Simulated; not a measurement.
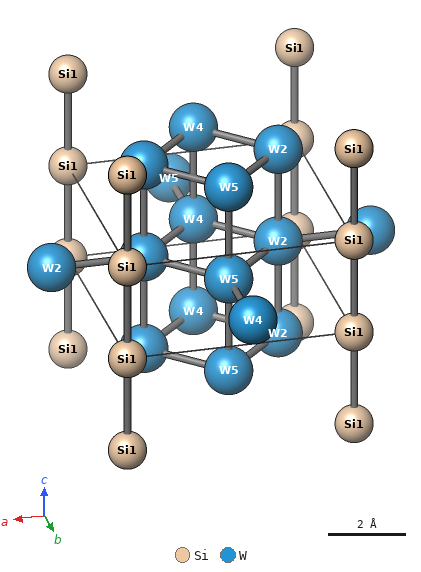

Starting structure of a crystal of SiW₄ (a generated structure, set up in P4/mmm) (coarse preliminary run). The picture is a ball-and-stick view of the cell of the calculation, seen from a free direction.

Level of theory: DFT PBE, scalar-relativistic, plane waves, PAW.

Input file:
```yaml
crystal:
  lattice:
    - [6.0941962076, 0.0, 0.0]
    - [0.0, 6.0941962076, 0.0]
    - [0.0, 0.0, 2.663337659]
  atoms:
    - { symbol: Si, position: [0.0, 0.0, 0.0] }
    - { symbol: W, position: [0.2036505265, 0.5, 0.5] }
    - { symbol: W, position: [0.7963494735, 0.5, 0.5] }
    - { symbol: W, position: [0.5, 0.2036505265, 0.5] }
    - { symbol: W, position: [0.5, 0.7963494735, 0.5] }
basis:
  ecutwfc: 420
kpoints:
  mp_grid: { grid: [4, 4, 6] }
hamiltonian:
  xc: pbe
scf:
  occupations: { method: gaussian, width: 0.1 }
  lower_state_search: "off"
output:
  forces: true
  stress: true
  eigenvalues: true
relax:
  adjacent_minimum: "off"
  f_tol: 0.04
  max_steps: 70
  cell: { stress_tol: 0.4 }
```

Launched with:
```bash
dft run input.yaml --threads 1 --pin off --max-ram 2560MiB --backend cpu --events-out ev --progress --plain --runs-dir out
```

### What does the optimiser find from here?

The atoms keep their places relative to the cell (all moves are under 0.005 Å). The volume changes by −0.6 %, with a = b 6.094 → 6.133 Å (+0.6 %), c 2.663 → 2.615 Å (−1.8 %). Near-neighbour distances that change, for instance: W2–W2 2.663 → 2.615 Å, Si1–Si1 2.663 → 2.615 Å, W2–W3 2.482 → 2.503 Å, W2–W4 2.554 → 2.567 Å. The space group stays P4/mmm (No. 123). The energy falls by 6.5 meV per atom in 3 accepted moves (4 points after the start). Largest force component: 0.052 eV/Å at the start, 0.0079 eV/Å at the end. Pressure: −0.63 GPa at the start and 0.07 GPa at the end. At 1 point the geometry stayed and the basis and grid were re-selected for the new cell (energy shift of less than 0.05 meV per atom at most each time). Cost: 29 s on 1 thread of Arm Neoverse V1 (shared host), peak memory 0.38 GiB.

History of the run:

| step | E − E(0), meV/atom | largest force component, eV/Å | pressure, GPa | volume, Å³/atom | note |
| --- | --- | --- | --- | --- | --- |
| 0 | 0.00 | 0.0518 | -0.63 | 19.783 |  |
| 1 | -5.52 | 0.1878 | 0.65 | 19.590 |  |
| 2 | -6.47 | 0.0133 | -0.25 | 19.712 |  |
| 3 | -6.51 | 0.0079 | 0.07 | 19.673 |  |
| 4 | -6.48 | 0.0079 | 0.07 | 19.673 | same geometry, new basis |

The structure at the end:

```
Si W
1.0
     6.13275    0.00000    0.00000
     0.00000    6.13275    0.00000
     0.00000    0.00000    2.61531
Si W
1 4
Direct
  0.00000 0.00000 0.00000
  0.20408 0.50000 0.50000
  0.79592 0.50000 0.50000
  0.50000 0.20408 0.50000
  0.50000 0.79592 0.50000
```

After the run, drawn alike:

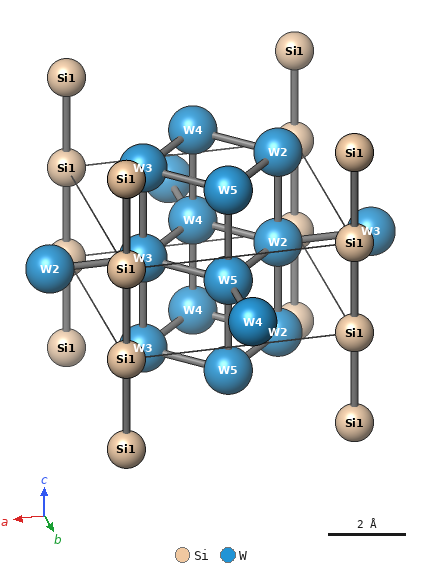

Limits of the set-up: the k-point mesh may be coarse for a cell with partly filled bands.
